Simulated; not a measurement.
Run report: Th3Si2, density-of-states calculation (part 2 of 2)

Th3Si2 (P4/mbm, 10 atoms in the cell); DFT PBE, spin-orbit coupling, plane waves, PAW; cutoff 420 eV, 4×4×6 k-mesh, Gaussian smearing of 0.05 eV.

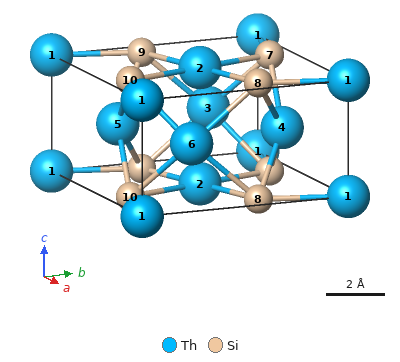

The input geometry (ball-and-stick view of the cell of the calculation, seen slightly off an axis; atoms are numbered from 1 in the order of the input).

## Output, continued
```
  k-point 2: bands = ["-25.2365", "-25.2365", "-25.1725", "-25.1725", "-25.1724", "-25.1724", "-25.1661", "-25.1661", "-25.1471", "-25.1471", "-25.1081", "-25.1081", "-9.0882", "-9.0882", "-9.0369", "-9.0369", "-9.0249", "-9.0249", "-9.0194", "-9.0194", "-9.0030", "-9.0030", "-8.8232", "-8.8232", "-2.2942", "-2.2942", "-2.2167", "-2.2167", "-1.9466", "-1.9466", "-1.9423", "-1.9423", "-1.6478", "-1.6478", "-1.6117", "-1.6117", "-1.6064", "-1.6064", "-1.4403", "-1.4403", "-1.3445", "-1.3445", "-1.0141", "-1.0141", "-0.8800", "-0.8800", "-0.8419", "-0.8419", "5.4292", "5.4292", "5.8195", "5.8195", "8.0108", "8.0108", "8.1598", "8.1598", "10.0669", "10.0669", "10.7458", "10.7458", "10.8720", "10.8720", "10.9729", "10.9729", "11.1395", "11.1395", "11.1962", "11.1962", "11.6461", "11.6461", "12.2443", "12.2443", "12.5563", "12.5563", "12.7488", "12.7488", "12.9637", "12.9637", "13.0938", "13.0938", "13.2128", "13.2128", "13.3151", "13.3151", "13.8210", "13.8210", "13.9533", "13.9533", "14.0302", "14.0302", "14.3051", "14.3051", "14.4461", "14.4461", "14.6361", "14.6361", "14.6803", "14.6803", "14.7202", "14.7202", "14.7682", "14.7682", "15.2294", "15.2294", "15.4308", "15.4308", "15.6675", "15.6675"]
  k-point 23: bands = ["-25.1785", "-25.1785", "-25.1785", "-25.1785", "-25.1695", "-25.1695", "-25.1695", "-25.1695", "-25.1442", "-25.1442", "-25.1442", "-25.1442", "-9.0205", "-9.0205", "-9.0205", "-9.0205", "-9.0159", "-9.0159", "-9.0159", "-9.0159", "-9.0015", "-9.0015", "-9.0015", "-9.0015", "-2.1908", "-2.1908", "-2.1908", "-2.1908", "-2.0090", "-2.0090", "-2.0090", "-2.0090", "-1.7818", "-1.7818", "-1.7818", "-1.7818", "-1.5628", "-1.5628", "-1.5628", "-1.5628", "-1.1042", "-1.1042", "-1.1042", "-1.1042", "-0.9363", "-0.9363", "-0.9363", "-0.9363", "5.8991", "5.8991", "5.8991", "5.8991", "7.4366", "7.4366", "7.4366", "7.4366", "10.3946", "10.3946", "10.3946", "10.3946", "11.1814", "11.1814", "11.1814", "11.1814", "11.6479", "11.6479", "11.6479", "11.6479", "11.9619", "11.9619", "11.9619", "11.9619", "12.8735", "12.8735", "12.8735", "12.8735", "13.0007", "13.0007", "13.0007", "13.0007", "13.4065", "13.4065", "13.4065", "13.4065", "13.7896", "13.7896", "13.7896", "13.7896", "13.9569", "13.9569", "13.9569", "13.9569", "14.9793", "14.9793", "14.9793", "14.9793", "15.2507", "15.2507", "15.2507", "15.2507", "15.4555", "15.4555", "15.4555", "15.4555", "15.5672", "15.5672", "15.5672", "15.5672"]
--- Löwdin populations: 10 sites ---
  site symbol       q [e]
     0     Th     11.9819
     1     Th     11.9819
     2     Th     11.8550
     3     Th     11.8550
     4     Th     11.8550
     5     Th     11.8550
     6     Si      4.0787
     7     Si      4.0787
     8     Si      4.0787
     9     Si      4.0787
  spilling = 0.003427 (of n_electrons = 88.000000)
--- Occupation matrices: 6 shells (Löwdin-built; ε = 2.00e-2, provisional) ---
  Th0 f_5F: site group C4h (4/m)
  Th0 f_5F spinor Tr n = 0.4330  λ = 0.012 0.012 0.018 0.018 0.032 0.032 0.033 0.033 0.038 0.038 0.040 0.040 0.043 0.043  [14× z3 0.14 E3/2u(0.57)]
  Th1 f_5F: site group C4h (4/m)
  Th1 f_5F spinor Tr n = 0.4330  λ = 0.012 0.012 0.018 0.018 0.032 0.032 0.033 0.033 0.038 0.038 0.040 0.040 0.043 0.043  [14× z3 0.14 E3/2u(0.57)]
  Th2 f_5F: site group C2v (mm2)
  Th2 f_5F spinor Tr n = 0.4309  λ = 0.019 0.019 0.021 0.021 0.025 0.025 0.030 0.030 0.039 0.039 0.040 0.040 0.043 0.043  [14× z3 0.14 E1/2(1.00)]
  Th3 f_5F: site group C2v (mm2)
  Th3 f_5F spinor Tr n = 0.4309  λ = 0.019 0.019 0.021 0.021 0.025 0.025 0.030 0.030 0.039 0.039 0.040 0.040 0.043 0.043  [14× z3 0.14 E1/2(1.00)]
  Th4 f_5F: site group C2v (mm2)
  Th4 f_5F spinor Tr n = 0.4309  λ = 0.019 0.019 0.021 0.021 0.025 0.025 0.030 0.030 0.039 0.039 0.040 0.040 0.043 0.043  [14× z3 0.14 E1/2(1.00)]
  Th5 f_5F: site group C2v (mm2)
  Th5 f_5F spinor Tr n = 0.4309  λ = 0.019 0.019 0.021 0.021 0.025 0.025 0.030 0.030 0.039 0.039 0.040 0.040 0.043 0.043  [14× z3 0.14 E1/2(1.00)]
  Tr n, λ and their labels are of the run-group-symmetrised matrices; stabiliser: 32 of 32 elements of G0×{1,Θ} (closed), max defect 2.5e-16 at τ = 4.2e-3
```

## File populations.tsv
```
# site	symbol	l	j	q
# orbitals = lowdin
# n_electrons = 88.000000
# spilling = 0.003427
# projection_atom_Th: [Xe 4f14 5d10] 5f0 6s2 6p6 6d2 7s2
0	Th	0_6S	0.5	1.902633
0	Th	0_7S	0.5	0.611729
0	Th	1_6P	0.5	1.976823
0	Th	1_6P	1.5	3.885496
0	Th	2_6D	1.5	1.301699
0	Th	2_6D	2.5	1.870575
0	Th	3_5F	2.5	0.182124
0	Th	3_5F	3.5	0.250836
1	Th	0_6S	0.5	1.902633
1	Th	0_7S	0.5	0.611729
1	Th	1_6P	0.5	1.976823
1	Th	1_6P	1.5	3.885496
1	Th	2_6D	1.5	1.301699
1	Th	2_6D	2.5	1.870575
1	Th	3_5F	2.5	0.182124
1	Th	3_5F	3.5	0.250836
2	Th	0_6S	0.5	1.914532
2	Th	0_7S	0.5	0.537212
2	Th	1_6P	0.5	1.985479
2	Th	1_6P	1.5	3.922464
2	Th	2_6D	1.5	1.288540
2	Th	2_6D	2.5	1.775831
2	Th	3_5F	2.5	0.181412
2	Th	3_5F	3.5	0.249508
3	Th	0_6S	0.5	1.914532
3	Th	0_7S	0.5	0.537212
3	Th	1_6P	0.5	1.985479
3	Th	1_6P	1.5	3.922464
3	Th	2_6D	1.5	1.288540
3	Th	2_6D	2.5	1.775831
3	Th	3_5F	2.5	0.181412
3	Th	3_5F	3.5	0.249508
4	Th	0_6S	0.5	1.914532
4	Th	0_7S	0.5	0.537212
4	Th	1_6P	0.5	1.985479
4	Th	1_6P	1.5	3.922464
4	Th	2_6D	1.5	1.288540
4	Th	2_6D	2.5	1.775831
4	Th	3_5F	2.5	0.181412
4	Th	3_5F	3.5	0.249508
5	Th	0_6S	0.5	1.914532
5	Th	0_7S	0.5	0.537212
5	Th	1_6P	0.5	1.985479
5	Th	1_6P	1.5	3.922464
5	Th	2_6D	1.5	1.288540
5	Th	2_6D	2.5	1.775831
5	Th	3_5F	2.5	0.181412
5	Th	3_5F	3.5	0.249508
6	Si	0_3S	0.5	1.222911
6	Si	1_3P	0.5	0.948847
6	Si	1_3P	1.5	1.906915
7	Si	0_3S	0.5	1.222911
7	Si	1_3P	0.5	0.948847
7	Si	1_3P	1.5	1.906915
8	Si	0_3S	0.5	1.222911
8	Si	1_3P	0.5	0.948847
8	Si	1_3P	1.5	1.906915
9	Si	0_3S	0.5	1.222911
9	Si	1_3P	0.5	0.948847
9	Si	1_3P	1.5	1.906915
```

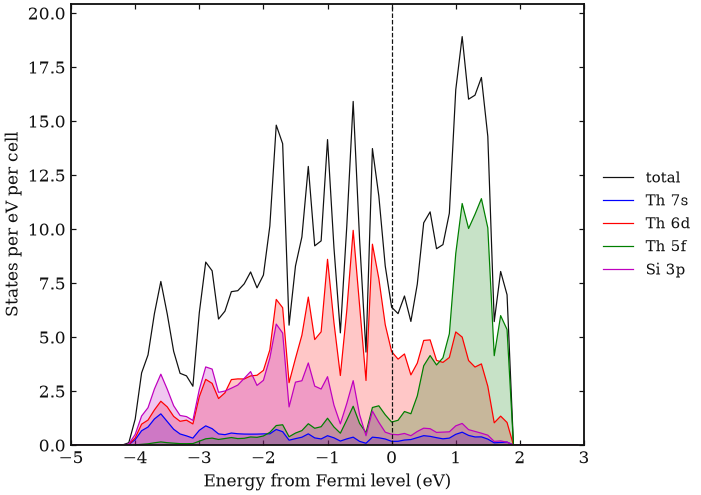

Density of states (projected on Löwdin-orthogonalised atomic shells), with energies from the Fermi level. There are states at the Fermi level: a metal at this level of theory.

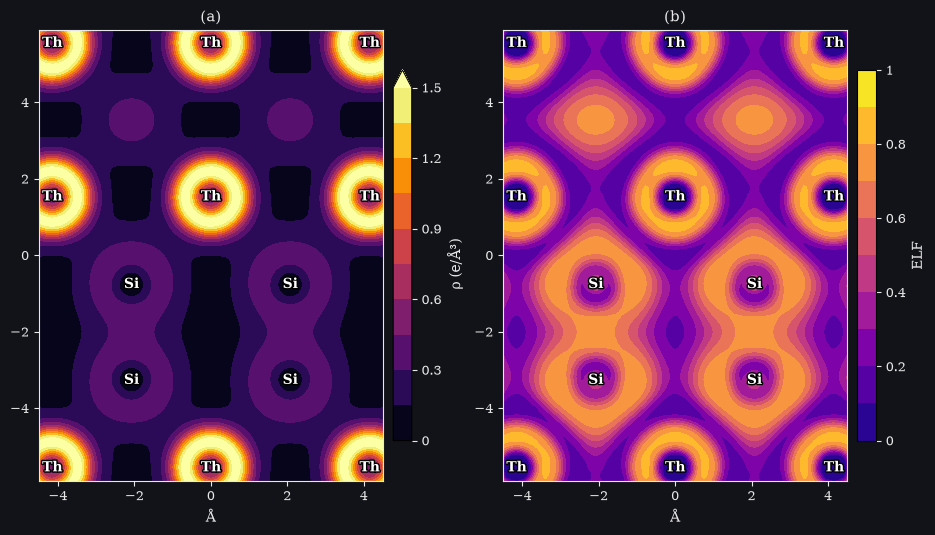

(a) valence charge density (pseudo); (b) ELF on the (110) plane of the conventional cell. Atoms in the plane: Th and Si. Si–Si (2.51 Å): ρ is about 0.39 e/Å³ halfway, a local maximum along the line; the ELF peaks at about 0.75 between the atoms, as expected for localised, shared-pair bonding. Th–Si (3.09 Å): ρ at the midpoint is about 0.23 e/Å³; the ELF peaks at about 0.75 in the valence shell of Si, 1.0 Å from its nucleus, and drops to about 0.20 between the two atoms (no shared pair; the contact is polar). Away from the nuclei the density in this plane falls to 0.1 e/Å³ at its lowest. The strong features right at Th lie inside the PAW spheres (semicore, d or f shells) and say nothing about bonding. In a PAW calculation such maps are meaningful between the atoms, not at the nuclei.

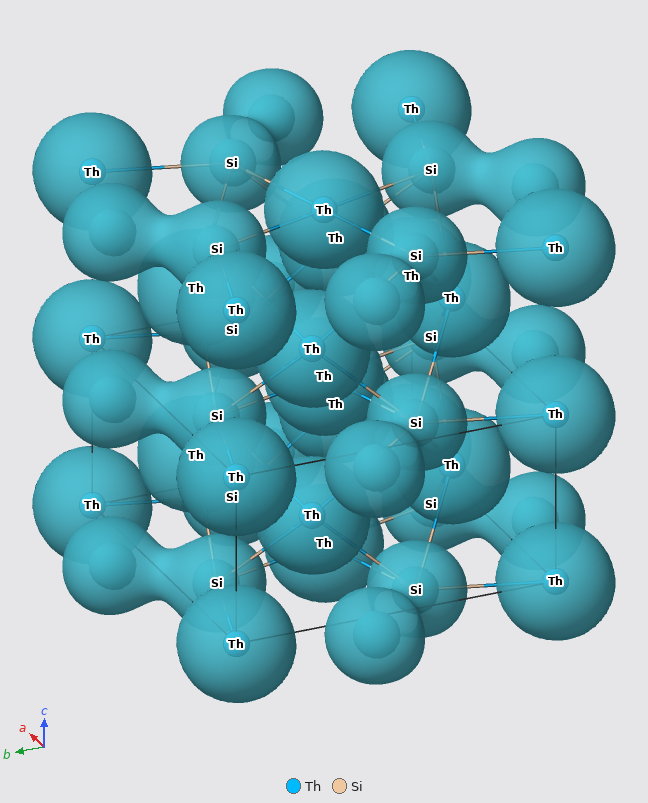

Isosurface of the valence electron density at 0.3 e/Å³ (cyan), seen at an oblique angle. Sticks mark near contacts. The outline is the cell set on symmetry axes. At this value the density breaks into separate islands; it holds about 65 % of the electrons treated as valence (semicore included). It is pinched off along the Th–Si (3.09 Å) and Th–Si (3.15 Å) contacts. On the grid the lowest density along these lines, outside the cores, is 0.39 e/Å³ (Si–Si, 2.51 Å), 0.22 e/Å³ (Th–Si, 3.09 Å) and 0.21 e/Å³ (Th–Si, 3.15 Å).

The run was set up as follows.

## Input file
```yaml
crystal:
  lattice:
    - [7.8510337356, 0.0, 0.0]
    - [0.0, 7.8510337356, 0.0]
    - [0.0, 0.0, 4.1507071592]
  atoms:
    - { symbol: Th, position: [0.0, 0.0, 0.0] }
    - { symbol: Th, position: [0.5, 0.5, 0.0] }
    - { symbol: Th, position: [0.1809218219, 0.6809218219, 0.5] }
    - { symbol: Th, position: [0.6809218219, 0.8190781781, 0.5] }
    - { symbol: Th, position: [0.3190781781, 0.1809218219, 0.5] }
    - { symbol: Th, position: [0.8190781781, 0.3190781781, 0.5] }
    - { symbol: Si, position: [0.3870697007, 0.8870697007, 0.0] }
    - { symbol: Si, position: [0.8870697007, 0.6129302993, 0.0] }
    - { symbol: Si, position: [0.1129302993, 0.3870697007, 0.0] }
    - { symbol: Si, position: [0.6129302993, 0.1129302993, 0.0] }
basis:
  ecutwfc: 420
  ecutrho_ratio: 4
kpoints:
  mp_grid: { grid: [4, 4, 6] }
hamiltonian:
  xc: pbe
scf:
  occupations: { method: gaussian, width: 0.05 }
output:
  forces: true
  stress: true
  eigenvalues: true
  populations: true
  hubbard: { sites: [{ species: Th, l: f }] }
  dos: { projected: true, de: 0.02 }
  write_density: true
  write_potential: true
  elf: true
  volumetric_format: npy
magnetization:
  noncollinear: true
  spin_orbit: true
```

Launch command:
```bash
dft run input.yaml --threads 4 --pin off --max-ram 6144MiB --backend cpu --events-out ev --progress --plain --runs-dir out
```

## Key numbers

| quantity | value |
| --- | --- |
| outcome | converged |
| space group (tolerance 0.01 Å) | P4/mbm (127) |
| electrons treated | 88 |
| free energy | −82391.6360 eV |
| Fermi energy | 13.875 eV |
| gap on the k-point mesh | none (metallic) |
| net moment of the cell | 0.00 μB |
| integrated absolute moment | 0.00 μB |
| pressure | −0.28 GPa |
| largest force (length of the vector) | 0.043 eV/Å |
| hardware | 4 threads of an x86-64 CPU, shared host |
| wall time | 1.8 min (CPU time 6.7 min) |
| peak memory | 3 GiB |
